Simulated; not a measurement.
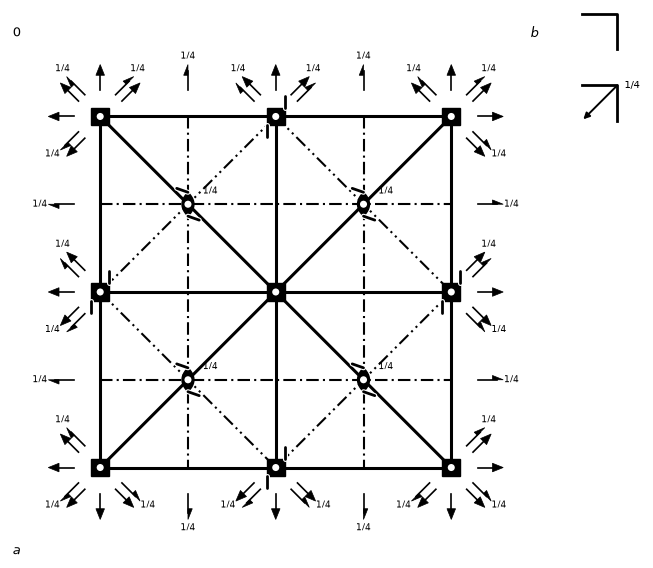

Symmetry elements of a space group, projected down c, computed from the operations of a computed or model structure of composition AgCl, which need not be its known form.

Graphical symbols as in the International Tables (origin upper left, heights as fractions; handed screw axes are marked by their printed symbols).

Give the Hermann–Mauguin symbol and number.

Answer. No. 139, I4/mmm; body-centred tetragonal, point group 4/mmm, 32 general positions a cell.

List the elements shown.

Answer. 4₂ axes along c at (0, 1/2), (1/2, 0); 4 axes along c at (0, 0), (1/2, 1/2); 2₁ axes along c at (1/4, 1/4), (1/4, 3/4), (3/4, 1/4), (3/4, 3/4); inversion centres at (0, 0), (0, 1/2), (1/4, 1/4; c height 1/4), (1/4, 3/4; c height 1/4), (1/2, 0), (1/2, 1/2), (3/4, 1/4; c height 1/4), (3/4, 3/4; c height 1/4); mirror planes holding c and [1 1 0] or [−1 1 0]; e glide planes holding c and [1 1 0] or [−1 1 0]; mirror planes normal to a, at x = 0, 1/2; n glide planes normal to a, at x = 1/4, 3/4; mirror planes normal to b, at y = 0, 1/2; n glide planes normal to b, at y = 1/4, 3/4; a mirror plane normal to c at height 0; an n glide plane normal to c at height 1/4; 2 axes along [1 1 0] at heights 0, 1/4; 2 axes along [−1 1 0] at heights 0, 1/4; 2 axes along a at height 0; 2 axes along b at height 0; 2₁ axes along [1 1 0] at heights 0, 1/4; 2₁ axes along [−1 1 0] at heights 0, 1/4; 2₁ axes along a at height 1/4; 2₁ axes along b at height 1/4. Heights repeat every half period; positions are (a, b) fractions, modulo 1.

Write the general positions (in any order).

Answer. For each centring vector (0, 0, 0), (1/2, 1/2, 1/2):
x, y, z
−x, −y, −z
−y, x, z
y, −x, −z
−x, −y, z
x, y, −z
y, −x, z
−y, x, −z
x, −y, −z
−x, y, z
−y, −x, −z
y, x, z
−x, y, −z
x, −y, z
y, x, −z
−y, −x, z

The calculation behind this (4 atoms in its input) took 4.8 min of wall time on 2 threads (processor not recorded). The command was `dft run input.yaml --threads 2 --pin off --max-ram 3584MiB --backend cpu --events-out ev --progress --plain --runs-dir out`. The program was a development build.
